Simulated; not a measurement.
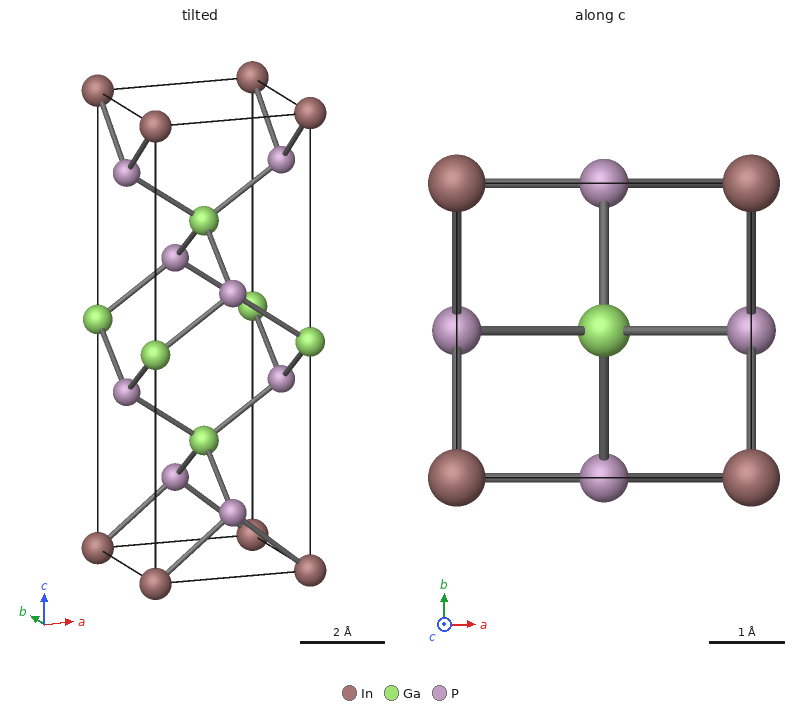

Crystal structure, ball-and-stick style, seen slightly off an axis and along the c axis. The conventional unit cell is outlined; an atom on or near a face, edge or corner is repeated at each equivalent position. Cell: a = 3.97 Å, b = 3.97 Å, c = 11.29 Å, α = 90.00°, β = 90.00°, γ = 90.00°.

The structure was taken from a structure type filled with these elements by a generator (whether the compound takes this form wasn't checked). Earlier steps of the study may have refined or changed the cell and positions. It was run through an electronic-structure code as a DFT input.

Characterise what is shown.

The solid is InGa3P4. Its lattice is primitive tetragonal, its space group P-4m2 (No. 115). Atoms per cell: 8 (1 In, 3 Ga, 4 P). Each In atom has four P in a distorted tetrahedral arrangement at about 2.5 Å around it. About every Ga there are four P in a tetrahedral arrangement at about 2.4 Å. P takes two kinds of site: 2g with two In and two Ga in a distorted tetrahedral arrangement (about 2.5 Å to In, 2.4 Å to Ga); 2g with four Ga in a tetrahedral arrangement at about 2.4 Å. The bonds build a three-dimensional framework.

Results below were computed with DFT PBE, scalar-relativistic, plane waves, PAW; the settings were a cutoff energy of 420 eV, 8×8×4 k-mesh, Gaussian smearing of 0.02 eV, no spin polarisation.

Metal or not?

A semiconductor at this level, with a gap of 1.11 eV, direct.

State the Bader charges by element.

In +0.87 e; Ga +0.84 e; P -0.86 to -0.83 e.

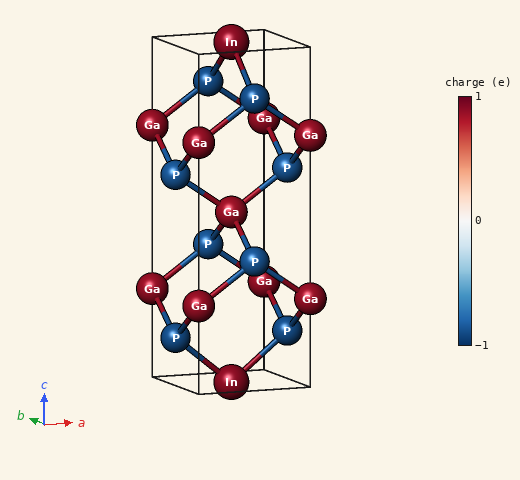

The atoms coloured by those charges. The run's cell of 8 atoms is drawn, so axes and origin can differ from the first picture.

Does the calculation find this structure at rest?

Yes. All forces vanish to within 0.01 eV/Å. The pressure is 0.0 GPa, close to zero.

Cost: the PBE single point behind this (8 atoms in its input) took 73 s of wall time on 4 threads of Arm Neoverse V2, with a peak memory of 1.1 GiB. The command was `dft run input.yaml --threads 4 --pin off --max-ram 8192MiB --backend cpu --events-out ev --progress --plain --runs-dir out`. The host was shared with other jobs. The program was a development build.
